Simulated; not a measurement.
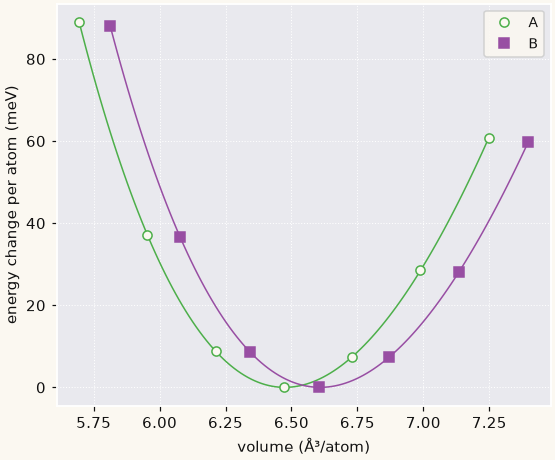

The figure compares two calculations of the energy against volume, each curve from its own zero. The first is for B, space group Pm-3m (No. 221).

The cell holds 1 atom.

How it was computed, with an electronic-structure code: plane-wave DFT, scalar-relativistic PAW made under PBE with cores redone for the functional, no dispersion; the given relaxed cell is scaled uniformly, energy at zero smearing counts from the unscaled cell, pressure at the given Fermi-Dirac smearing is positive in compression. Level: PBEsol, no spin polarisation.

```json
{"setting": "wave cutoff", "value": "420 eV"}
{"setting": "smearing width", "value": "0.1 eV"}
{"setting": "k mesh", "value": "19×19×19"}
```

In the second, the level changes from PBEsol to LDA, each curve being scaled from that level's own relaxed cell.

Q: Which of A and B is the second calculation, and what did the change do?

A: A. The equilibrium volume falls from 6.61 to 6.47 Å³/atom (−2.1 %) and the bulk modulus rises from 242 to 250 GPa (+3.3 %).

V0 and the bulk modulus come from third-order Birch–Murnaghan fits.

Time and hardware: 14 timed runs behind this took 0.31 to 0.65 s of wall time each (median 0.48 s), on 2 threads of Arm Neoverse V2 (where recorded). Some hosts were shared with other jobs. The program was a development build.
